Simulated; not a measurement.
System: Cs₂InAgBr₆.

Calculation: relaxed lattice of one prototype by several density functionals, zero stress, symmetry kept, spin-unpolarised plane waves.

```
            setting                           value
          prototype  double perovskite (elpasolite)
      atoms in cell                              10
periodic directions                               3
            PAW set                          soft_1
```

Describe the result: the volume per atom by functional. The cases: r2SCAN; PBE; PBEsol; LDA.

The least value, 30.830 Å³, is that of LDA, and the largest, 35.242 Å³, that of PBE.

```json
{"functional": "r2SCAN", "volume per atom (Å³)": "33.898", "lattice constant a (Å)": "11.068"}
{"functional": "PBE", "volume per atom (Å³)": "35.242", "lattice constant a (Å)": "11.213"}
{"functional": "PBEsol", "volume per atom (Å³)": "32.501", "lattice constant a (Å)": "10.914"}
{"functional": "LDA", "volume per atom (Å³)": "30.830", "lattice constant a (Å)": "10.724"}
```

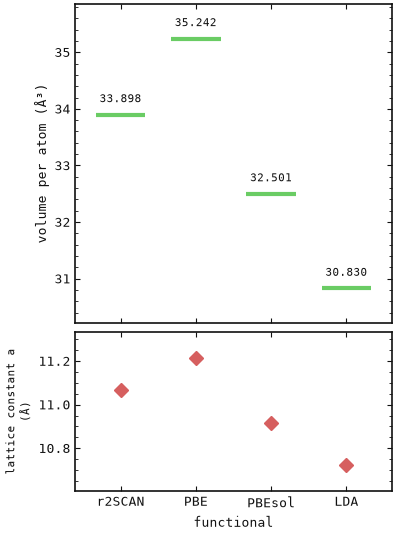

Wall-clock times with 10 atoms in the input: PBEsol relaxation, 18 s; LDA relaxation, 19 s; PBE relaxation, 20 s; r2SCAN relaxation, 34 s. They ran on 4 threads of Intel Xeon Platinum 8375C (Ice Lake). This isn't a like-for-like benchmark. The hosts were shared, and the program was a development build.
